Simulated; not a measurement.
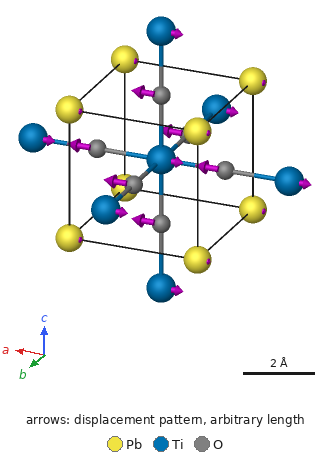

The lowest optical mode of solid TiPbO$_{3}$ (a generated structure) at a fixed volume, space group Pm-3m (No. 221), at the zone centre. The purple arrows are the displacements of the atoms (eigenvector over the root of the mass), of arbitrary overall length and sign. Style: ball-and-stick. Shown: the cell of the calculation, from a free direction. Only the shorter bonds are drawn.

These are results of an electronic-structure code, DFT PBE+D3(BJ), scalar-relativistic, plane waves, PAW, not measurements. Set-up: plane-wave cutoff 420 eV; k-point mesh 8 × 8 × 8; occupations fixed; no spin polarisation.

Frequencies are those without the non-analytic (LO–TO) term.

Question: Is the structure stable against all modes at this point?

Answer: No. This is the T₁u mode (triply degenerate; one member of the set is drawn) at 4.96i THz, the lowest optical level, infrared-active by symmetry. The O sublattice moves against the Ti and Pb sublattices, along a; it stretches short O–Ti bonds (1.97 Å); the kinetic energy is shared as O 77 %, Ti 19 %, Pb 4 %. The frequency is imaginary, so the structure is unstable against this distortion. Freezing in the drawn pattern lowers the space group from Pm-3m to P4mm (No. 99). Its infrared intensity is 250 (D/Å)²/amu for the set.

Run time: the PBE+D3(BJ) phonon run behind this took 59 s on 2 threads of Intel Xeon 6975P-C (Granite Rapids), with a peak memory of 1.4 GiB. Launch command: `dft run input.yaml --threads 2 --pin off --max-ram 7168MiB --backend cpu --events-out ev --progress --plain --runs-dir out`. The host was shared, so the time is rough. The program was a development build.
